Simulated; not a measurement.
System: AlAs.

Computed with an electronic-structure code: relaxed lattice of one prototype by several density functionals, zero stress, symmetry kept, spin-unpolarised plane waves.

```tsv
setting	value
prototype	wurtzite
atoms in cell	4
periodic directions	3
```

What does the calculation give for the volume per atom by functional? The cases: r2SCAN; PBEsol; PBE.

PBEsol gives 22.840 Å³, r2SCAN 22.888 Å³ and PBE 23.492 Å³.

```json
{"functional": "r2SCAN", "volume per atom (Å³)": "22.888", "lattice constant a (Å)": "4.007", "lattice constant c (Å)": "6.584"}
{"functional": "PBEsol", "volume per atom (Å³)": "22.840", "lattice constant a (Å)": "4.005", "lattice constant c (Å)": "6.576"}
{"functional": "PBE", "volume per atom (Å³)": "23.492", "lattice constant a (Å)": "4.042", "lattice constant c (Å)": "6.642"}
```

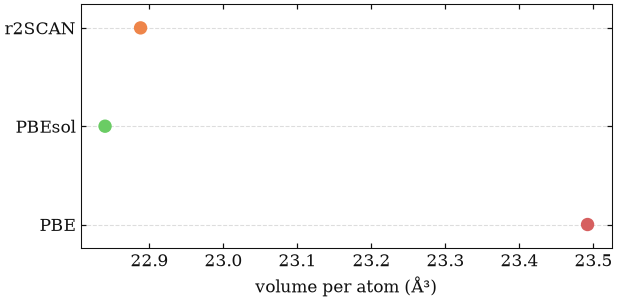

Wall times with 4 atoms in the input: PBEsol relaxation, 8.6 s; r2SCAN relaxation, 16 s; PBE relaxation, 42 s. They ran on 2 threads (processor not recorded). The times give a sense of scale, and aren't a controlled comparison. The program was a development build.
